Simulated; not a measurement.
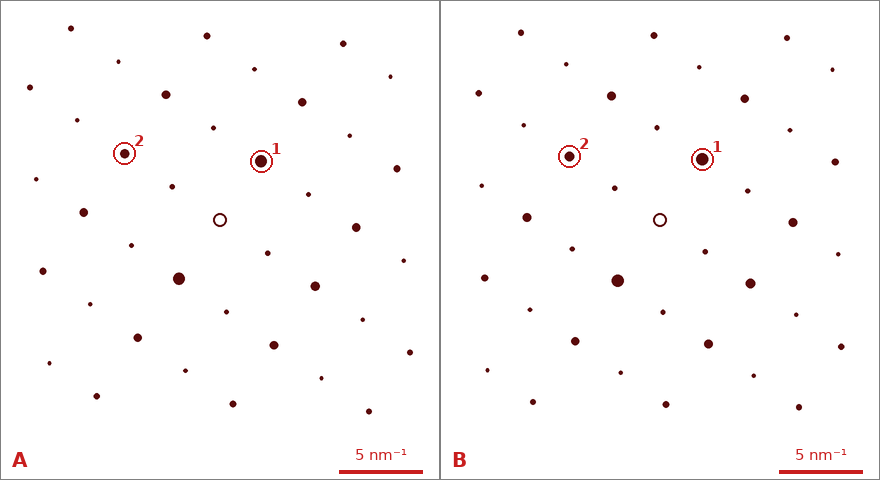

Kinematic electron diffraction patterns (120 kV, B = 0.5 Å², same scale) along [101] of the run's own cell, for the start and the end of one relaxation of NbIr with DFT, PAW plane waves, pbe, spin-orbit. k mesh 6×6×6. The start is a generated model structure, and the relaxation ends in the nearest stationary point of its symmetry, not necessarily the ground state. Spot 1 is -1 0 1 and spot 2 is 0 -2 0 in both.

Start structure:

```
Nb Ir
1.0
     2.99867    0.00000    0.00000
     0.00000    2.99867    0.00000
     0.00000    0.00000    3.37850
Nb Ir
1 1
Cartesian
  0.0000 0.0000 0.0000
  1.4993 1.4993 1.6893
```

**Which pattern belongs to the start structure, and which to the relaxed one?**

B is the start: its cell gives d(1) = 2.243 Å, d(2) = 1.499 Å and an angle of 90.0°. A is the relaxed structure, with d(1) = 2.313 Å (+3.1 %), d(2) = 1.430 Å (-4.6 %) and 90.0°.

**What did the relaxation do to the structure and the energy?**

The volume changed by +5.8 % to 16.07 Å³ an atom; the fractional coordinates hardly changed; the space group stayed P4/mmm (No. 123); the free energy fell by 290 meV an atom. Relaxed cell: a = 2.861 Å, b = 2.861 Å, c = 3.928 Å, α = 90.00°, β = 90.00°, γ = 90.00°.

The run behind this (2 atoms in its input) took 2.3 min of wall time on 2 threads (processor not recorded). Launch command: `dft run input.yaml --threads 2 --pin off --max-ram 3584MiB --backend cpu --events-out ev --progress --plain --runs-dir out`. The program was a development build.
